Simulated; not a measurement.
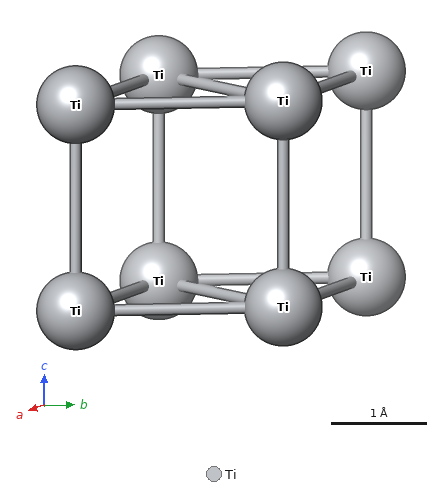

The structure as given in the input (ball-and-stick view of the cell of the calculation, seen slightly off an axis). Near neighbours in the crystal (not all of them lie inside the picture): Ti has 8 Ti at 2.20 Å.

# Geometry relaxation, with input and output: Ti

Ti (P6/mmm, 1 atom in the cell), computed with DFT, PBE, PAW with the program's default frozen-core files, scalar-relativistic, no spin polarisation.

Its volume is 0.52 times that of the source entry. It belongs to a series of runs on one base structure; here: shape and atoms relaxed at 0.52 of the volume.

Log:
```
Engine: dft, x86_64-unknown-linux-gnu
Pseudopotentials: kind: paw
Pseudopotential: Ti, paw, valence charge 12, recommended cutoff 420 eV (normal), Ti.paw
Functional definition: PBE
  parameter kappa = 0.804
  parameter beta = 0.06672455060314922
  exchange = pbe_x(kappa = kappa, mu = beta*pi^2/3)
  correlation = pbe_c(beta = beta)
Crystal: 1 atoms, lattice volume = 9.204 Å³
Basis set: ecut = 420 eV, 199 PW (Γ), exchange–correlation on 30×30×30 points (8 copies of the dense FFT grid, shifted against one another)
Bands: 10, of which v1, the nominal top of the filled ones, is band 6 counted from 1 (5 counted from 0)
Symmetry: 24 space group operations
Space group: P6/mmm (ITA 191), of the structure as read, at distance tolerance 2.1e-5 Å
k-points: 216 of 3150
Non-local potential: Ti, projectors of the file, l = 0: 3, l = 1: 2, l = 2: 3, l = 3: 1
PAW form: soft (Blöchl's): semilocal exchange-correlation on the pseudo side does not see the compensation charge
PAW one-centre angular grid: Ti, 590 points (default); XC on 64 Gauss nodes
Initial density: superposition of atomic densities (neutral atoms: chi_scale 0, normalization atom), corrected by the library's trained network
Initial wavefunctions: pseudopotential atomic-orbital guess
Functional: x = pbe(κ = 0.804, μ = 0.2195149727645171), c = pbe(β = 0.06672455060314922)
SCF iter   1: F=—  HF=-2496.291394 eV  |F-HF|=—  |Δ(HF+E_count)|=         —  Δρ=2.88e-2  dr2=3.40e-2  ethr=1.77e-3  ⟨swp⟩=4.1  Hψ=11237  notcnv=0
preconditioner: auto → none  [metal: Δε(μ)=0.032 eV  Ē_g=25.610 eV  σ=0.080 eV  W_gap=0.10  n_scr=0 (ndim 8)  ℏωp=38.7 eV  f_vac=0.000  D(μ)=0.68/eV (n_scr^D=8)]
SCF iter   2: F=—  HF=-2496.288221 eV  |F-HF|=—  |Δ(HF+E_count)|=   3.17e-3  Δρ=1.27e-2  dr2=7.41e-3  ethr=2.84e-4  ⟨swp⟩=2.0  Hψ=4623  notcnv=0
SCF iter   3: F=—  HF=-2496.288625 eV  |F-HF|=—  |Δ(HF+E_count)|=   4.03e-4  Δρ=2.45e-3  dr2=3.52e-4  ethr=6.17e-5  ⟨swp⟩=2.1  Hψ=2885  notcnv=0
SCF iter   4: F=—  HF=-2496.288465 eV  |F-HF|=—  |Δ(HF+E_count)|=   1.60e-4  Δρ=3.18e-4  dr2=2.74e-6  ethr=2.93e-6  ⟨swp⟩=2.1  Hψ=3384  notcnv=0
SCF iter   5: F=—  HF=-2496.288510 eV  |F-HF|=—  |Δ(HF+E_count)|=   4.48e-5  Δρ=2.81e-5  dr2=5.11e-8  ethr=2.28e-8  ⟨swp⟩=2.3  Hψ=3282  notcnv=0
SCF iter   6: F=-2496.288510 eV  HF=-2496.288510 eV  |F-HF|=1.41e-10  |Δ(HF+E_count)|=   1.62e-8  Δρ=4.25e-6  dr2=7.12e-10  ethr=4.26e-10  ⟨swp⟩=4.5  Hψ=10042  notcnv=0
SCF 1 converged in 6 iterations: F = -2496.288510 eV  dr2 = 7.12e-10
  greatest PAW one-centre occupation: 0.999 electrons in one spin orbital (limit 2), on the Ti atom at site 0 (counted from 0), in its partial waves of l = 0
relax step   1: F+E_penalty+E_count = -2496.28850974 eV  Δ(F+E_penalty+E_count) = +0.000e0 eV  max|allowed force component| = 0.000e0 eV/Å  Δτ_max = 0.0000 Å  P = +185.937 GPa  Ω = 9.204 Å³  fix = [volume]  reactions: volume +185.937 GPa  (6 SCF iters, accepted)
Initial density: handed on by an earlier stage of this run
Initial wavefunctions: those handed on with the density
iter 1 solved again at ethr=2.04e-6 eV; its pass at ethr=3.10e-3 eV (dr2=2.45e-4 eV) is discarded
SCF iter   1: F=—  HF=-2496.290882 eV  |F-HF|=—  |Δ(HF+E_count)|=         —  Δρ=1.85e-3  dr2=2.81e-4  ethr=2.04e-6  ⟨swp⟩=2.1  Hψ=13584  notcnv=0
preconditioner: auto → none  [metal: Δε(μ)=0.010 eV  Ē_g=25.630 eV  σ=0.080 eV  W_gap=0.03  n_scr=0 (ndim 8)  ℏωp=38.7 eV  f_vac=0.000  D(μ)=0.70/eV (n_scr^D=8)]
SCF iter   2: F=—  HF=-2496.290780 eV  |F-HF|=—  |Δ(HF+E_count)|=   1.02e-4  Δρ=4.79e-4  dr2=1.50e-5  ethr=2.04e-6  ⟨swp⟩=2.1  Hψ=3139  notcnv=0
SCF iter   3: F=—  HF=-2496.290816 eV  |F-HF|=—  |Δ(HF+E_count)|=   3.61e-5  Δρ=1.19e-4  dr2=3.62e-7  ethr=1.25e-7  ⟨swp⟩=2.1  Hψ=3230  notcnv=0
SCF iter   4: F=-2496.290816 eV  HF=-2496.290816 eV  |F-HF|=5.29e-9  |Δ(HF+E_count)|=   6.57e-8  Δρ=2.99e-5  dr2=2.90e-8  ethr=8.33e-10  ⟨swp⟩=7.0  Hψ=9926  notcnv=0
SCF 2 converged in 4 iterations: F = -2496.290816 eV  dr2 = 2.90e-8
relax step   2: F+E_penalty+E_count = -2496.29081625 eV  Δ(F+E_penalty+E_count) = -2.307e-3 eV  max|allowed force component| = 0.000e0 eV/Å  Δτ_max = 0.0000 Å  P = +186.044 GPa  Ω = 9.204 Å³  energy of the carried Pulay correction = +1.098e-6 eV  fix = [volume]  reactions: volume +186.044 GPa  (4 SCF iters, dr2 threshold 1.00e-7 eV, accepted)
iter 1 solved again at ethr=7.35e-6 eV; its pass at ethr=3.10e-3 eV (dr2=8.81e-4 eV) is discarded
SCF iter   1: F=—  HF=-2496.293218 eV  |F-HF|=—  |Δ(HF+E_count)|=         —  Δρ=3.39e-3  dr2=9.08e-4  ethr=7.35e-6  ⟨swp⟩=1.4  Hψ=14196  notcnv=0
preconditioner: auto → none  [metal: Δε(μ)=0.015 eV  Ē_g=25.577 eV  σ=0.080 eV  W_gap=0.05  n_scr=0 (ndim 8)  ℏωp=38.7 eV  f_vac=0.000  D(μ)=0.75/eV (n_scr^D=8)]
SCF iter   2: F=—  HF=-2496.292899 eV  |F-HF|=—  |Δ(HF+E_count)|=   3.19e-4  Δρ=9.08e-4  dr2=4.85e-5  ethr=7.35e-6  ⟨swp⟩=1.9  Hψ=2991  notcnv=0
SCF iter   3: F=—  HF=-2496.292924 eV  |F-HF|=—  |Δ(HF+E_count)|=   2.50e-5  Δρ=2.40e-4  dr2=1.30e-6  ethr=4.04e-7  ⟨swp⟩=2.0  Hψ=3180  notcnv=0
SCF iter   4: F=—  HF=-2496.292924 eV  |F-HF|=—  |Δ(HF+E_count)|=   4.69e-7  Δρ=5.23e-5  dr2=1.17e-7  ethr=8.33e-10  ⟨swp⟩=7.2  Hψ=10783  notcnv=0
SCF iter   5: F=-2496.292924 eV  HF=-2496.292924 eV  |F-HF|=3.03e-9  |Δ(HF+E_count)|=   1.27e-8  Δρ=1.07e-5  dr2=2.47e-9  ethr=8.33e-10  ⟨swp⟩=6.9  Hψ=9762  notcnv=0
SCF 3 converged in 5 iterations: F = -2496.292924 eV  dr2 = 2.47e-9
relax step   3: F+E_penalty+E_count = -2496.29292434 eV  Δ(F+E_penalty+E_count) = -2.108e-3 eV  max|allowed force component| = 0.000e0 eV/Å  Δτ_max = 0.0000 Å  P = +186.262 GPa  Ω = 9.204 Å³  energy of the carried Pulay correction = +3.235e-6 eV  fix = [volume]  reactions: volume +186.262 GPa  (5 SCF iters, dr2 threshold 1.00e-7 eV, accepted)
iter 1 solved again at ethr=4.50e-7 eV; its pass at ethr=3.10e-3 eV (dr2=5.40e-5 eV) is discarded
SCF iter   1: F=—  HF=-2496.293039 eV  |F-HF|=—  |Δ(HF+E_count)|=         —  Δρ=9.03e-4  dr2=6.37e-5  ethr=4.50e-7  ⟨swp⟩=2.2  Hψ=13609  notcnv=0
preconditioner: auto → none  [metal: Δε(μ)=0.014 eV  Ē_g=25.589 eV  σ=0.080 eV  W_gap=0.04  n_scr=0 (ndim 8)  ℏωp=38.7 eV  f_vac=0.000  D(μ)=0.75/eV (n_scr^D=8)]
SCF iter   2: F=—  HF=-2496.293052 eV  |F-HF|=—  |Δ(HF+E_count)|=   1.28e-5  Δρ=2.49e-4  dr2=3.43e-6  ethr=4.50e-7  ⟨swp⟩=2.1  Hψ=3128  notcnv=0
SCF iter   3: F=—  HF=-2496.293051 eV  |F-HF|=—  |Δ(HF+E_count)|=   5.58e-7  Δρ=6.79e-5  dr2=1.03e-7  ethr=2.86e-8  ⟨swp⟩=2.0  Hψ=3143  notcnv=0
SCF iter   4: F=-2496.293051 eV  HF=-2496.293051 eV  |F-HF|=4.70e-9  |Δ(HF+E_count)|=   4.49e-8  Δρ=1.37e-5  dr2=8.55e-9  ethr=8.33e-10  ⟨swp⟩=6.7  Hψ=9227  notcnv=0
SCF 4 converged in 4 iterations: F = -2496.293051 eV  dr2 = 8.55e-9
relax step   4: F+E_penalty+E_count = -2496.29305140 eV  Δ(F+E_penalty+E_count) = -1.271e-4 eV  max|allowed force component| = 0.000e0 eV/Å  Δτ_max = 0.0000 Å  P = +186.318 GPa  Ω = 9.204 Å³  energy of the carried Pulay correction = +3.832e-6 eV  fix = [volume]  reactions: volume +186.318 GPa  (4 SCF iters, dr2 threshold 1.00e-7 eV, accepted)
Initial wavefunctions: pseudopotential atomic-orbital guess (no wavefunctions were taken with the density)
iter 1 solved again at ethr=4.12e-10 eV; its pass at ethr=3.10e-3 eV (dr2=4.95e-8 eV) is discarded
SCF iter   1: F=—  HF=-2496.292992 eV  |F-HF|=—  |Δ(HF+E_count)|=         —  Δρ=4.34e-5  dr2=2.96e-8  ethr=4.12e-10  ⟨swp⟩=3.1  Hψ=17416  notcnv=0
preconditioner: auto → none  [metal: Δε(μ)=0.016 eV  Ē_g=25.590 eV  σ=0.080 eV  W_gap=0.05  n_scr=0 (ndim 8)  ℏωp=38.7 eV  f_vac=0.000  D(μ)=0.76/eV (n_scr^D=8)]
SCF iter   2: F=—  HF=-2496.293027 eV  |F-HF|=—  |Δ(HF+E_count)|=   3.51e-5  Δρ=1.93e-5  dr2=4.57e-9  ethr=2.47e-10  ⟨swp⟩=2.0  Hψ=3480  notcnv=0
SCF iter   3: F=-2496.293027 eV  HF=-2496.293027 eV  |F-HF|=5.02e-10  |Δ(HF+E_count)|=   7.16e-9  Δρ=4.87e-6  dr2=3.69e-10  ethr=8.00e-12  ⟨swp⟩=5.6  Hψ=8471  notcnv=0
SCF 5 converged in 3 iterations: F = -2496.293027 eV  dr2 = 3.69e-10
relax step   5: F+E_penalty+E_count = -2496.29302704 eV  Δ(F+E_penalty+E_count) = +2.436e-5 eV  max|allowed force component| = 0.000e0 eV/Å  Δτ_max = 0.0000 Å  P = +186.320 GPa  Ω = 9.204 Å³  fix = [volume]  reactions: volume +186.320 GPa  stress off target by 1.40e-1 GPa on what of the cell is left free  SCF on the basis re-selected at this cell (its energy is not comparable with the rows above)  (3 SCF iters)
```

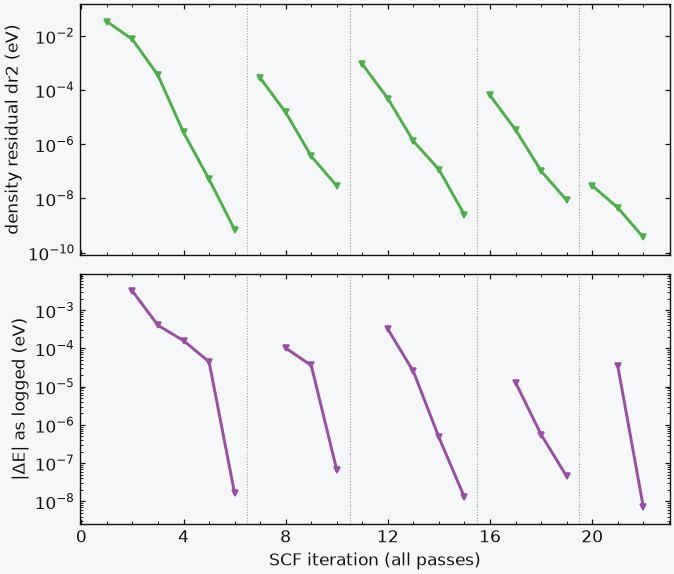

Convergence of the self-consistent field: density residual dr2 and size of the energy change against the SCF iteration. The dotted lines part the SCF passes of the relaxation: geometry steps, rejected trials and re-solves on a re-selected basis. The 5 passes take 3 to 6 iterations each, 22 in all.

```
basis re-selected at this cell: Δ(F+E_penalty+E_count) = +2.436e-5 eV, ΔP = +0.002 GPa vs the last step (what re-selecting the basis moved, of the pressure what is left beyond the Pulay correction that the steps carried, after the strain that the cell walked since its last selection, with what the two solves' SCF thresholds leave and, on support functions, any second-order correction that the steps lacked; it is no measure of the basis error at this ecutwfc). This SCF's stress stands 1.40e-1 GPa from its target on what of the cell is left free (relax.cell.stress_tol is 4.90e-1 GPa) and its largest allowed force component is 0.00e0 eV/Å (relax.f_tol is 5.00e-3 eV/Å): within both
SCF converged after 3 iterations
Free energy (F): -2496.293027 eV
Harris-Foulkes:  -2496.293027 eV  (|F-HF|=5.02e-10)
Internal energy: -2496.277527 eV  (E = F + TS)
E sigma→0 (E₀):  -2496.285277 eV
Entropy (-TS):   -0.015500 eV (-15.500 meV/atom)
Fermi energy:    26.268021 eV
--- Per-component energies (eV) ---
  E_band       = 1.733708
  E_kinetic    = 296.830980
  E_local      = -474.004397  (includes V_loc(G=0)·N_el)
  E_nonlocal   = 14.579824
  E_hartree    = 237.847348
  E_xc         = -103.413128
  E_vxc        = -130.087007  (∫ρ·V_xc dr)
  E_paw        = -1054.092190  (= ΣΔE_a)
  E_vpaw       = -181.280373  (= ΣTr[D̂ρ^β])
  E_aug_tail   = 0.000138  (compensation charges beyond the density's cutoff)
  E_ewald      = -1414.026101
  E_smearing   = -0.015500  (= −TS)
  E_closure    = 0.000000  (closes the sum)
  Σ components = -2496.293027   (vs F -2496.293027, Δ=0.00e0)
--- Forces (eV/Å), atoms counted from 1 ---
  atom   1  Ti     0.00000000    -0.00000000     0.00000000
  max |Σ_I F_I| component: 6.16e-33 eV/Å
--- Stress (GPa, compression-positive) ---
      186.390303      -0.000000       0.000000
       -0.000000     186.390303      -0.000000
        0.000000      -0.000000     186.180050
  P = ⅓ Tr σ = 186.3202 GPa (1863.202 kbar)
--- Band table (eV; the first three rows and the last of 216) ---
  k-point 0: bands = ["-30.7604", "-4.3810", "-3.8210", "-3.8210", "20.7527", "22.8044", "27.4131", "27.4131", "33.9426", "33.9426"]
  k-point 1: bands = ["-30.7183", "-4.6226", "-3.8030", "-3.8030", "21.0265", "23.0351", "27.4603", "27.4603", "33.7323", "33.7323"]
  k-point 2: bands = ["-30.5983", "-5.2750", "-3.7526", "-3.7526", "21.6922", "23.7749", "27.5943", "27.5943", "33.1674", "33.1674"]
  k-point 215: bands = ["-28.3044", "-7.1628", "-6.6548", "-6.6548", "22.3305", "22.3305", "28.9372", "28.9372", "35.1584", "45.4676"]
--- Relaxed structure (4 steps of the walk, 4 accepted, 1 SCFs on fresh bases) ---
  F+E_penalty+E_count = -2496.29302704 eV   max|allowed force component| = 0.000e0 eV/Å   (the final SCF, on the basis selected at the relaxed cell)
  cell:  # Å, volume = 9.2037 Å³
    - [2.2155020026417147, 1.0778907095579918e-33, 0.0]
    - [-1.1077510013208574, 1.9186810164230235, -2.599288919344852e-19]
    - [0.0, -2.999070994628055e-19, 2.1651587868269893]
  atoms:
    - { symbol: Ti, position: [0.0, 0.0, 0.0] }
```

File rho_z.tsv:
```
# z_ang	rho[e/angstrom^3]
# format = dft-planar-average/11
# lattice	2.215502003	0.000000000	0.000000000
# lattice	-1.107751001	1.918681016	-0.000000000
# lattice	0.000000000	-0.000000000	2.165158787
# sites	1
# site	22	0.000000000	0.000000000	0.000000000
0.000000	2.721282e0
0.144344	2.548446e0
0.288688	2.080414e0
0.433032	1.471102e0
0.577376	9.278442e-1
0.721720	5.831208e-1
0.866064	4.285460e-1
1.010407	3.785120e-1
1.154751	3.785120e-1
1.299095	4.285460e-1
1.443439	5.831208e-1
1.587783	9.278442e-1
1.732127	1.471102e0
1.876471	2.080414e0
2.020815	2.548446e0
```

File v_z.tsv:
```
# z_ang	v_es[eV]	v_tot[eV]
# format = dft-planar-average/11
# xc	pbe
# density_cutoff_ev	1680
# datasets	Ti=:simpson_from_first_knot:soft
# lattice	2.215502003	0.000000000	0.000000000
# lattice	-1.107751001	1.918681016	-0.000000000
# lattice	0.000000000	-0.000000000	2.165158787
# sites	1
# site	22	0.000000000	0.000000000	0.000000000
0.000000	4.126058e0	-1.277430e1
0.144344	4.626779e0	-1.205574e1
0.288688	6.194493e0	-9.810105e0
0.433032	8.876426e0	-6.111242e0
0.577376	1.252248e1	-1.231762e0
0.721720	1.652492e1	3.909371e0
0.866064	1.997178e1	8.151182e0
1.010407	2.183135e1	1.018414e1
1.154751	2.183135e1	1.018414e1
1.299095	1.997178e1	8.151182e0
1.443439	1.652492e1	3.909371e0
1.587783	1.252248e1	-1.231762e0
1.732127	8.876426e0	-6.111242e0
1.876471	6.194493e0	-9.810105e0
2.020815	4.626779e0	-1.205574e1
```

Trajectory as extended XYZ (Å, eV, eV/Å), 5 frames, from step=1 to step=5:
```
1
Lattice="2.1992 0.0000 0.0000 -1.0996 1.9045 0.0000 0.0000 0.0000 2.1975" Properties=species:S:1:pos:R:3:forces:R:3 step=1 energy=-2496.28851 pressure_GPa=185.94
Ti    0.0000    0.0000    0.0000    0.0000   0.0000   0.0000
1
Lattice="2.2038 0.0000 0.0000 -1.1019 1.9086 0.0000 0.0000 0.0000 2.1882" Properties=species:S:1:pos:R:3:forces:R:3 step=2 energy=-2496.29082 pressure_GPa=186.04
Ti    0.0000    0.0000    0.0000    0.0000   0.0000   0.0000
1
Lattice="2.2129 0.0000 0.0000 -1.1065 1.9165 0.0000 0.0000 0.0000 2.1702" Properties=species:S:1:pos:R:3:forces:R:3 step=3 energy=-2496.29292 pressure_GPa=186.26
Ti    0.0000    0.0000    0.0000    0.0000   0.0000   0.0000
1
Lattice="2.2155 0.0000 0.0000 -1.1078 1.9187 0.0000 0.0000 0.0000 2.1652" Properties=species:S:1:pos:R:3:forces:R:3 step=4 energy=-2496.29305 pressure_GPa=186.32
Ti    0.0000    0.0000    0.0000    0.0000   0.0000   0.0000
1
Lattice="2.2155 0.0000 0.0000 -1.1078 1.9187 0.0000 0.0000 0.0000 2.1652" Properties=species:S:1:pos:R:3:forces:R:3 step=5 energy=-2496.29303 pressure_GPa=186.32
Ti    0.0000    0.0000    0.0000    0.0000   0.0000   0.0000
```

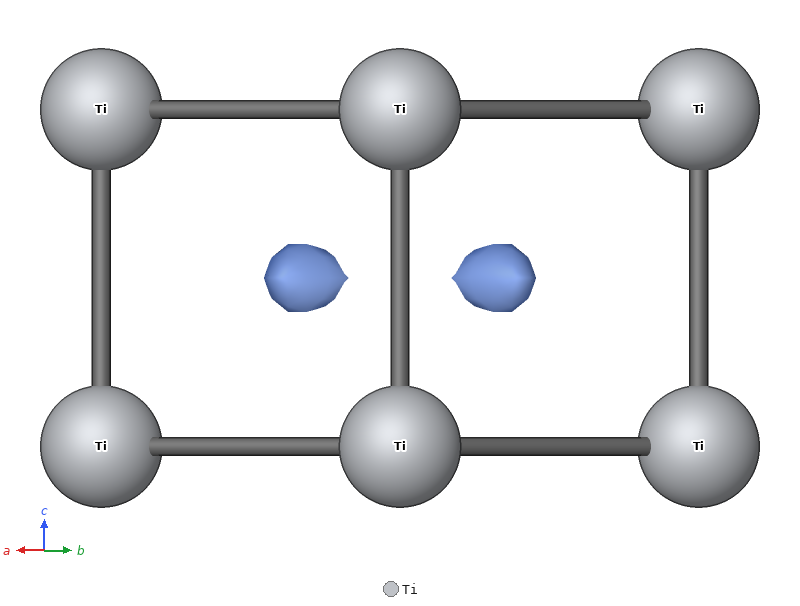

Isosurface of the electron localisation function at 0.55 (blue), seen along [110]. Only the valence region is drawn (cores and ρ < 0.01 e/Å³ removed). Sticks mark near contacts. The outline is the cell set on symmetry axes. Values along some short contacts: Ti–Ti (2.17 Å): the ELF is about 0.15 at the midpoint (no localised pair between them). Ti–Ti (2.22 Å): the ELF is about 0.15 at the midpoint (no localised pair between them). The fields are those of the smooth PAW valence density.

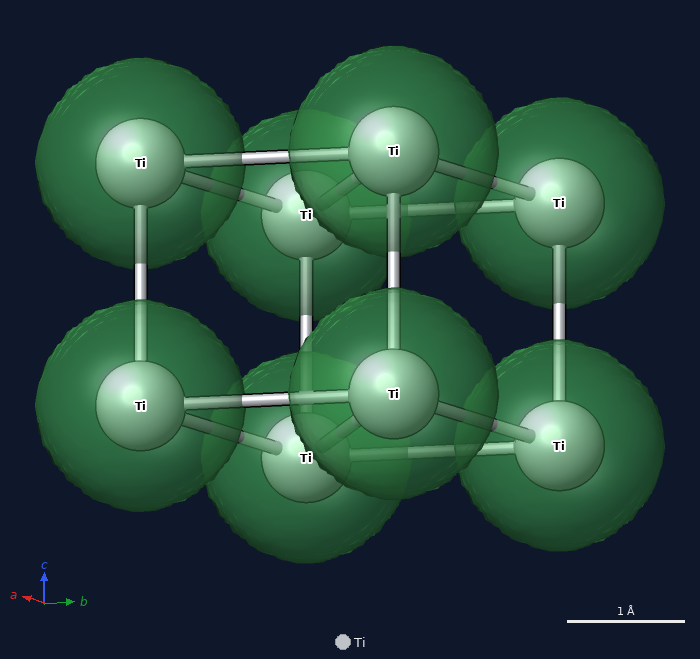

Isosurface of the valence pseudo-density at 0.8 e/Å³ (green), seen at an oblique angle. Sticks mark near contacts. The outline is the cell set on symmetry axes. At this value the density breaks into separate islands; it holds about 75 % of the electrons treated as valence (semicore included). It is pinched off along the Ti–Ti (2.17 Å) and Ti–Ti (2.22 Å) contacts. On the grid the lowest density along these lines, outside the cores, is 0.56 e/Å³ (Ti–Ti, 2.17 Å) and 0.53 e/Å³ (Ti–Ti, 2.22 Å).

This output came from the following input.

Input:
```yaml
crystal:
  lattice:
    - [2.199161249, 0.0, 0.0]
    - [-1.0995806245, 1.9045295086, 0.0]
    - [0.0, 0.0, 2.1974545289]
  atoms:
    - { symbol: Ti, position: [0.0, 0.0, 0.0] }
kpoints:
  mp_grid: { grid: [15, 15, 14] }
scf:
  occupations: { method: fermi_dirac, width: 0.08 }
hamiltonian:
  xc: pbe
  pseudopotentials: { kind: paw }
output:
  forces: true
  stress: true
  write_density: true
  write_potential: true
  elf: true
  volumetric_format: npy
relax:
  f_tol: 0.005
  max_steps: 30
  cell: { stress_tol: 0.49, fix: [volume] }
```

Launch command:
```bash
dft run input.yaml --threads 1 --pin off --max-ram 2048MiB --backend cpu --events-out ev --progress --plain --runs-dir out
```

Results in brief:

```csv
quantity,value
outcome,converged
space group (tolerance 0.01 Å),P6/mmm (191)
electrons treated,12
free energy,−2496.2930 eV
Fermi energy,26.268 eV
pressure,186.32 GPa
final volume,9.20 Å³
largest force (length of the vector) at the end,under 0.001 eV/Å
final cell,"a = 2.216 Å, b = 2.216 Å, c = 2.165 Å, α = 90.00°, β = 90.00°, γ = 120.00°"
hardware,"1 thread of Intel Xeon (Sapphire Rapids), 64 GiB of memory available, shared host"
wall time,4.9 s
peak memory,0.35 GiB
```

Remarks:

The cell is under a pressure of 186 GPa at this level, so it is not at its volume of zero pressure.
